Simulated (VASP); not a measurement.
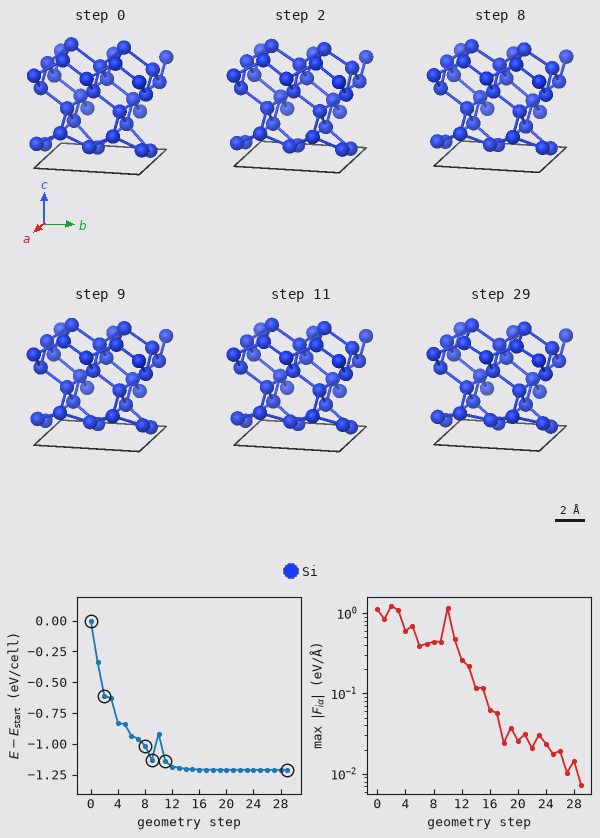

Frames of a relaxation of a slab of composition Si, marked on the history of the run. The picture is a ball-and-stick view of the 1 × 2 repeat of the cell, outlined in the plane, without the vacuum, seen slightly off an axis.

The run lets the atoms move in a fixed cell.

All numbers below come from VASP, Kohn-Sham DFT of a periodic cell, PBE, VASP PAW PBE potentials, recommended.

The input:
```
PREC     = Accurate       # precision mode
ENCUT    = 520            # plane-wave cutoff, eV
EDIFF    = 1E-6           # SCF threshold, eV
ISMEAR   = 0              # smearing method
SIGMA    = 0.03           # smearing width, eV
LREAL    = F              # projectors in reciprocal space
LASPH    = T              # aspherical terms in the spheres
NELM     = 120            # most SCF steps
ALGO     = Fast           # electronic algorithm
ISIF     = 2              # what is computed and relaxed
LWAVE    = F              # write WAVECAR
LCHARG   = F              # write CHGCAR
LDIPOL   = T            
IDIPOL   = 3            
DIPOL    = 0.5 0.5 0.500
GGA      = PE             # functional
IBRION   = 2              # ionic algorithm
NSW      = 90             # ionic steps
EDIFFG   = -0.01          # ionic threshold
ISYM     = 0            
KPAR     = 4
```

Run as
```bash
cat potpaw_PBE.64/Si/POTCAR > POTCAR
mpirun -np 4 vasp_std > vasp.out
```

What happens along the run?

Over 29 geometry steps the energy falls by 1.212 eV per cell of the calculation. The largest force component goes from 1.1 to 0.0073 eV/Å. The largest moves relative to the structure's centre, 0.49 Å, are those of Si atoms. The cell stays as it was. Near-neighbour distances that change, for instance: Si–Si 3.317 → 2.942 Å, Si–Si 2.641 → 2.408 Å, Si–Si 2.480 → 2.344 Å, Si–Si 2.356 → 2.413 Å. Among the angles between lasting bonds that change: Si–Si–Si 90.6° → 76.5°, Si–Si–Si 93.5° → 106.0°, Si–Si–Si 114.4° → 124.0°. From step 0 to 2: Si atoms move most (0.25 Å), energy −0.609 eV per cell of the calculation. From step 2 to 8: Si atoms move most (0.14 Å), energy −0.406 eV per cell of the calculation. From step 8 to 9: Si atoms move most (0.11 Å), energy −0.115 eV per cell of the calculation. From step 9 to 11: Si atoms move most (0.04 Å), energy −12.1 meV per cell of the calculation. From step 11 to 29: Si atoms move most (0.10 Å), energy −70.2 meV per cell of the calculation.

Cost: the PBE relaxation behind this (12 atoms in its input) needed 24 min of wall time on 4 MPI ranks of AMD EPYC 9R14 (Zen 4). The host was shared, so the time is rough.
